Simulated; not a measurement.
```
CELL_PARAMETERS angstrom
4.33493 0.00000 0.00000
0.00000 4.33493 0.00000
0.00000 0.00000 43.42922
ATOMIC_POSITIONS crystal
In 0.00000 0.00000 0.20878
In 0.50000 0.50000 0.20878
Ga 0.50000 0.50000 0.34982
Ga 0.00000 0.00000 0.34982
As 0.00000 0.50000 0.24854
As 0.50000 0.00000 0.16943
As 0.00000 0.50000 0.31655
As 0.50000 0.00000 0.38303
```

A structure generated by program, which may or may not match a known phase.

Computed with DFT PBE+D3(BJ), scalar-relativistic, plane waves, PAW.

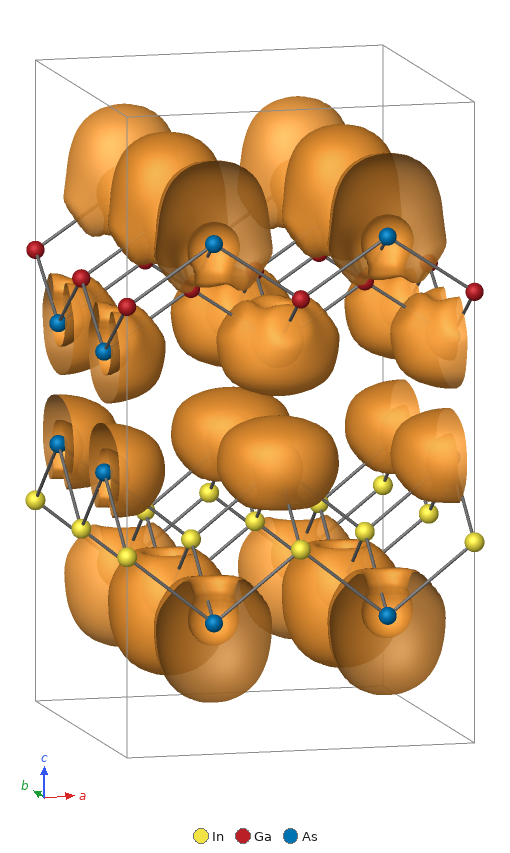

InGaAs₂. Isosurface of the electron localisation function at 0.55 (orange), seen slightly off an axis. Core shells and regions of very low density are left out. Sticks mark near contacts.

In a PAW calculation such maps are meaningful between the atoms, not at the nuclei.

> What do the ELF domains correspond to?

The ELF exceeds this value in two regions on As in which the atom's valence shell and bonds are merged and two regions wrapped around As (the valence shell of each), counted in one cell of 8 atoms. Counts are for one cell; the picture repeats the cell along the surface. Profiles from the grid: Ga–As (2.60 Å): the ELF peaks at about 0.65 in the valence shell of As, 1.2 Å from its nucleus, and is about 0.65 at the midpoint. In–As (2.76 Å): the ELF is about 0.50 at the midpoint.

Cost: the PBE+D3(BJ) cell relaxation behind this (8 atoms in its input) needed 18 min on one thread of Intel Xeon at 2.5 GHz (Skylake/Cascade Lake), with a peak memory of 1.2 GiB. The command was `dft run input.yaml --threads 1 --pin off --max-ram 2560MiB --backend cpu --events-out ev --progress --plain --runs-dir out`. The host was shared, and the program was a development build.
